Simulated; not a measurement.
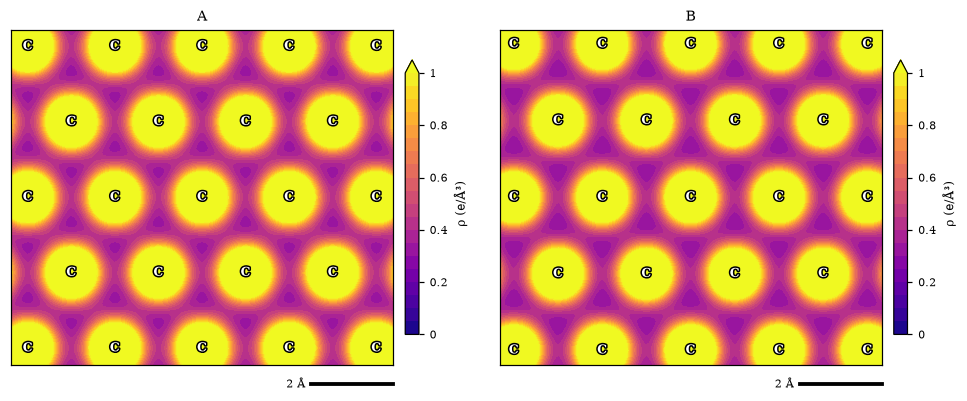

C. The valence electron density of two cells that differ in size, on the (010) plane of each (indices in the axes of the calculation cell), at one length scale and on one colour scale; one has 6.8 and the other 7.1 Å³ an atom.

These are results of DFT, revPBE, plane waves (420 eV) with PAW, scalar-relativistic, not measurements.

The larger cell:

```cif
data_structure
_symmetry_space_group_name_H-M 'P 1'
_symmetry_Int_Tables_number 1
_cell_length_a 2.1618
_cell_length_b 2.1618
_cell_length_c 2.1618
_cell_angle_alpha 60.000
_cell_angle_beta 60.000
_cell_angle_gamma 60.000
_cell_volume 7.14
loop_
_atom_site_label
_atom_site_type_symbol
_atom_site_fract_x
_atom_site_fract_y
_atom_site_fract_z
_atom_site_occupancy
C1 C 0.00000 0.00000 0.00000 1
```

The smaller cell: a = 2.131 Å, b = 2.131 Å, c = 2.131 Å, α = 60.00°, β = 60.00°, γ = 60.00°.

**Which panel shows the smaller cell, and what does the compression change?**

Panel A is the smaller cell, by 4 % in volume. From the larger cell to the smaller, the shortest C–C contact goes from 2.16 to 2.13 Å, and the density at its midpoint from 0.41 to 0.44 e/Å³; the pressure goes from 6 to 14 GPa.

Cost: of two timed runs behind this (revPBE equation of state), the shorter needed 0.63 s of wall time and the longer 0.65 s, on 2 threads of Arm Neoverse V2. The hosts were shared, and the program was a development build.
